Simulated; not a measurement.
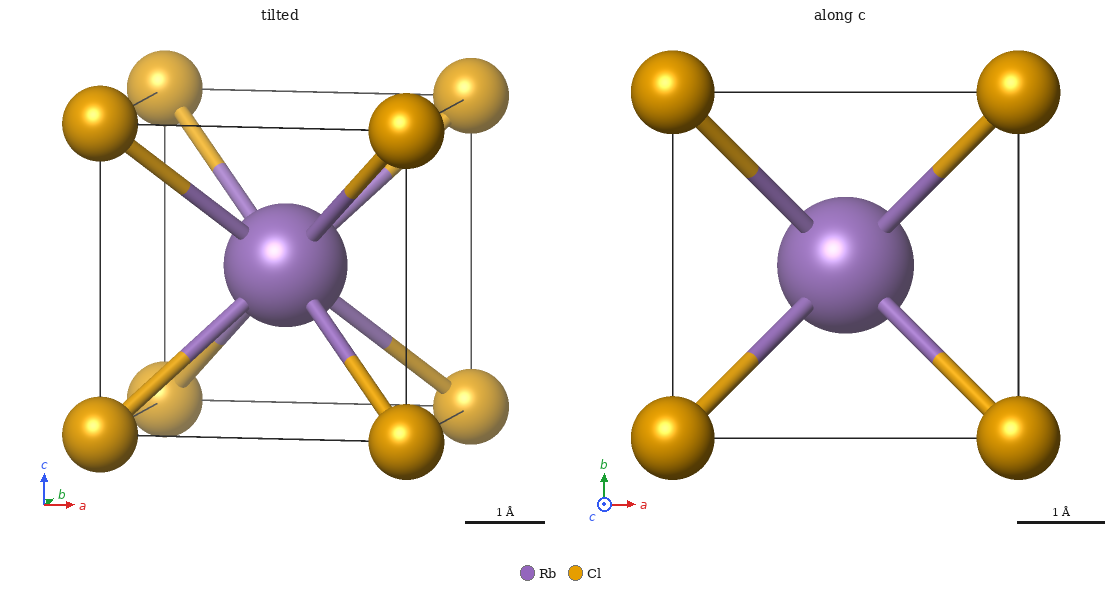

Ball-and-stick drawing of the structure, looking slightly off an axis and along the c axis. The edges of the conventional unit cell are marked. Cell: a = 4.00 Å, b = 4.00 Å, c = 4.00 Å, α = 90.00°, β = 90.00°, γ = 90.00°.

The structure was taken from a structure based on an entry of the Crystallography Open Database. Earlier steps of the study may have refined or changed the cell and positions. It was run through an electronic-structure code as a DFT input.

Q: What is this?

A: The compound is RbCl. The symmetry is that of Pm-3m (No. 221), on a primitive cubic lattice. Its structure type: caesium chloride (CsCl, B2) type. The cell comprises 1 formula unit: 1 Rb, 1 Cl. Rb is linked to eight Cl in a cubic arrangement at about 3.5 Å. Each Cl has eight Rb in a cubic arrangement at about 3.5 Å. The bonds build a three-dimensional framework.

Computational set-up: DFT PBE, scalar-relativistic, plane waves, PAW, E_cut = 420 eV, Brillouin-zone sampling on a 6×6×6 mesh, Gaussian smearing of 0.02 eV, no spin polarisation.

Q: Predict the gap.

A: An insulator at this level, with a gap of 4.75 eV, indirect.

Q: What does a Bader analysis give?

A: Rb +0.84 e; Cl -0.84 e.

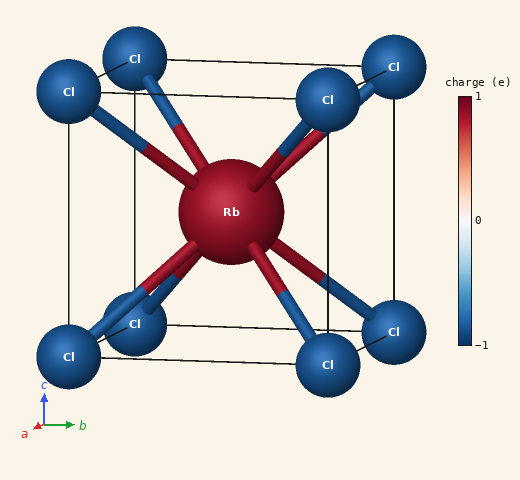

The atoms coloured by those charges. The run's cell of 2 atoms is drawn.

Q: Has the structure come to rest?

A: Yes. All forces vanish to within 0.01 eV/Å. The pressure is 0.0 GPa, close to zero.

The PBE single point behind this (2 atoms in its input) took 11 s (wall time) on one thread of Arm Neoverse V2, with a peak memory of 0.29 GiB. Launch command: `dft run input.yaml --threads 1 --pin off --max-ram 2048MiB --backend cpu --events-out ev --progress --plain --runs-dir out`. The host was shared, and the program was a development build.
